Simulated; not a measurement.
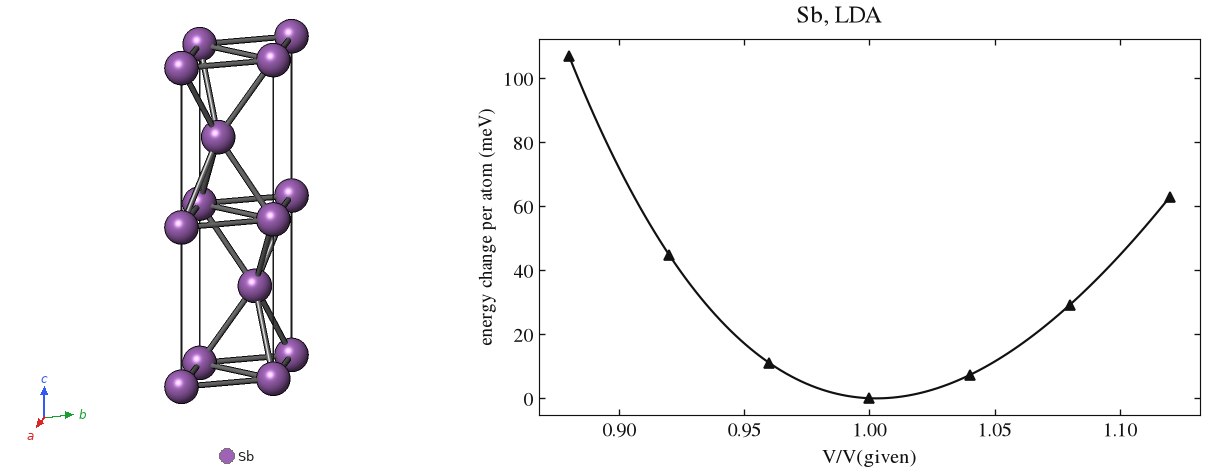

Plotted: energy change per atom against V/V(given) for Sb, space group P6_3/mmc (No. 194). The conventional cell is drawn beside the plot.

The given structure:
```yaml
crystal:
  lattice:
    - [3.27163, 0.00000, 0.00000]
    - [-1.63581, 2.83331, 0.00000]
    - [0.00000, 0.00000, 11.07822]
  atoms:
    - { symbol: Sb, position: [0.00000, 0.00000, 0.00000] }
    - { symbol: Sb, position: [0.00000, 0.00000, 0.50000] }
    - { symbol: Sb, position: [0.33333, 0.66667, 0.25000] }
    - { symbol: Sb, position: [0.66667, 0.33333, 0.75000] }
```

Method: plane-wave DFT, scalar-relativistic PAW made under PBE with cores redone for the functional, no dispersion; the given relaxed cell is scaled uniformly, energy at zero smearing counts from the unscaled cell, pressure at the given Fermi-Dirac smearing is positive in compression. Level: LDA, no spin polarisation.

- wave cutoff: 420 eV
- smearing width: 0.1 eV
- k mesh: 13×13×4

V(given) is 25.67 Å³/atom.

From this curve and the settings, what does the calculation give for the pressure at the same points?

The pressure falls from 12.31 GPa at V/V(given) 0.88 to −6.03 GPa at 1.12, and changes sign near 1.00.

```tsv
V/V(given)	pressure (GPa)
0.88	12.31
0.92	7.36
0.96	3.40
1.00	0.22
1.04	-2.34
1.08	-4.38
1.12	-6.03
```

Run times: 7 timed runs behind this (inputs of 4 atoms) needed 4.5 to 8.4 s of wall time each (median 6 s), on 2 threads of Arm Neoverse V1. Launch command: `dft run input.yaml --threads 2 --pin off --max-ram 5120MiB --backend cpu --events-out ev --progress --plain --runs-dir out`. The hosts were shared, and the program was a development build.
